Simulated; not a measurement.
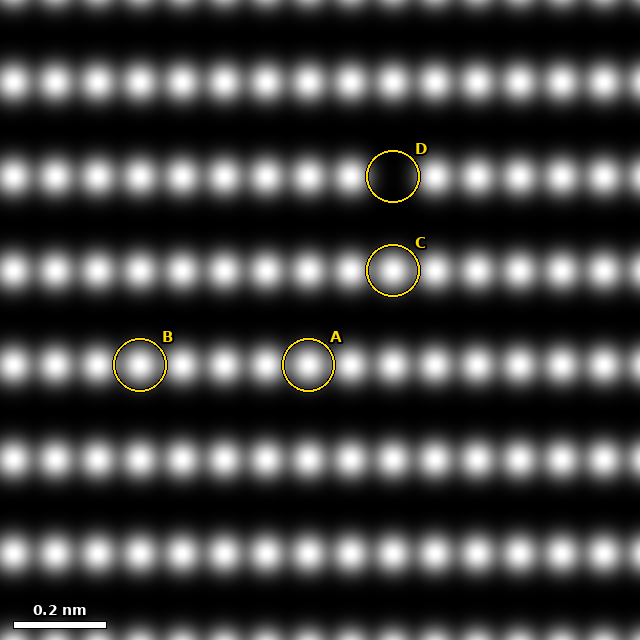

Dark-field STEM-like image of Au (Fm-3m, No. 225) along [210]. Simulated incoherent Z contrast: every atom adds Z^1.7 spread by a probe of 0.56 Å full width; channelling and multiple scattering are left out. The display is stretched by a gamma of 0.65; percentages refer to the linear signal.

The sample is 1 repeat (9.2 Å) thick. One point defect was put into the perfect crystal, without relaxing the atoms around it. Brightness is counted from the darkest point of the image. Host structure: coordinates from a relaxation with DFT r2SCAN, scalar-relativistic, plane waves, PAW; the starting structure was generated, so it need not be a known form of this composition.

> Which ringed column holds the defect, and does it scatter more or less than its equals?

D; it scatters less. The column holds 1 atom (Au) through the sample, and one Au atom is missing, so its peak vanishes.

Time and hardware: the r2SCAN cell relaxation behind this took 3.4 min (wall time) on one thread (processor not recorded). The program was a development build.
